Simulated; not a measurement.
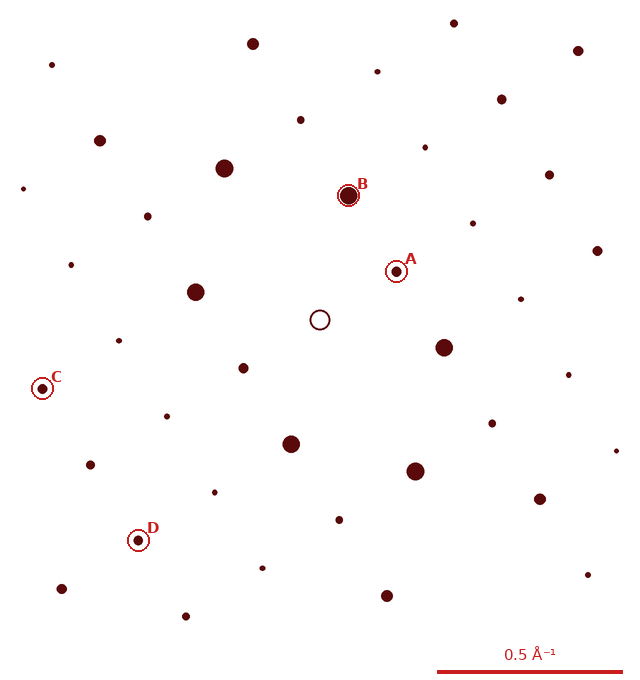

Kinematic zone-axis pattern, calculated for 200 keV electrons with B = 0.5 Å². The zone axis points towards the electron source and the pattern is seen from the source side.

InSb, space group Cmcm (No. 63), a = 4.292 Å, b = 13.309 Å, c = 4.121 Å. Structure: the geometry relaxed with DFT PBE, scalar-relativistic, plane waves, PAW; the starting structure was generated, so it need not be a known form of this composition.

```json
{"atom": "In", "site": "4c", "symmetry": "m2m", "x": "0.0000", "y": "0.1676", "z": "0.7500"}
{"atom": "Sb", "site": "4c", "symmetry": "m2m", "x": "0.0000", "y": "0.4014", "z": "0.7500"}
```

Spot A is indexed -1 1 0 and spot B -1 1 1.

Q: Index the other marked spots.

A: C = −4A + B = 3 -3 1 (d = 1.293 Å). D = −2A − B = 3 -3 -1 (d = 1.293 Å).

Q: Which zone axis is this?

A: The cross product of A and B is parallel to [110]; every spot obeys hu + kv + lw = 0.

Q: What are the spacings of A and B and the angle between them?

A: d(A) = 4.085 Å, d(B) = 2.901 Å, and the angle is 44.7°.

Time and hardware: the PBE cell relaxation behind this (4 atoms in its input) took 73 s of wall time on one thread (processor not recorded). The program was a development build.
